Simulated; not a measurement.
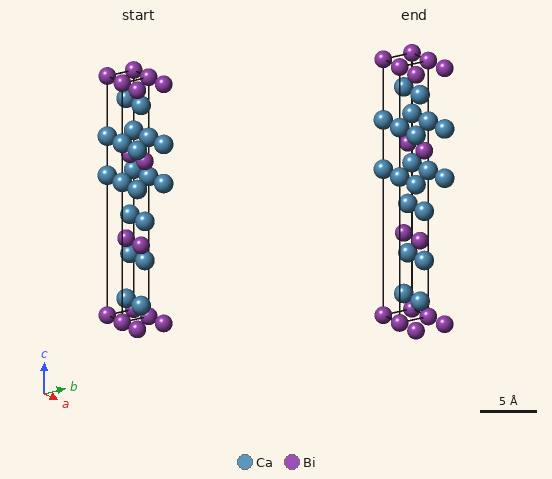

The structure of solid Ca$_{2}$Bi (built on the 3R molybdenite_160 type) (coarse preliminary run) before (left) and after (right) a relaxation, at one scale.

A spheres-only model of the conventional cell (3 times the calculation's cell), repeated 2 × 1 × 1 with one cell outlined, seen slightly off an axis. Lengths and directions refer to the drawn axes.

Case: 3R molybdenite type (R3m, No. 160).

Method: DFT PBE, scalar-relativistic, plane waves, PAW. (plane-wave cutoff 420 eV; k-point mesh 6 × 6 × 6; occupations gaussian; smearing width 0.1 eV; no spin polarisation; cell and atoms relaxed; force threshold 0.04 eV/Å; at most 70 steps)

> What changed between the two?

The energy falls by 1.965 eV per cell of the calculation in 5 accepted moves (6 points after the start). Largest force component: 3.3 eV/Å at the start, 0.012 eV/Å at the end. The pressure goes from 19.96 to 0.11 GPa. The SCF was repeated once at an unchanged geometry on a basis and grid sized afresh for the cell, which shifted the energy by 3.3 meV per cell of the calculation at most. The largest moves relative to the cell, 0.34 Å, are those of Ca atoms. Bi stays in place. The drawn cell changes as follows: a = b 3.760 → 4.091 Å (+8.8 %), c 21.836 → 23.365 Å (+7.0 %); the volume changes by +26.7 %. Some distances before and after: Bi–Ca 2.810 → 3.265 Å. Bond angles that change, for instance: Ca–Bi–Ca 78.9° → 87.2°, Ca–Bi–Ca 84.0° → 77.6°, Bi–Ca–Bi 84.0° → 77.7°. The space group stays R3m (No. 160). The run took 23 s on 1 thread of Intel(R) Xeon(R) 6975P-C (Granite Rapids) (shared host), peak memory 0.44 GiB.
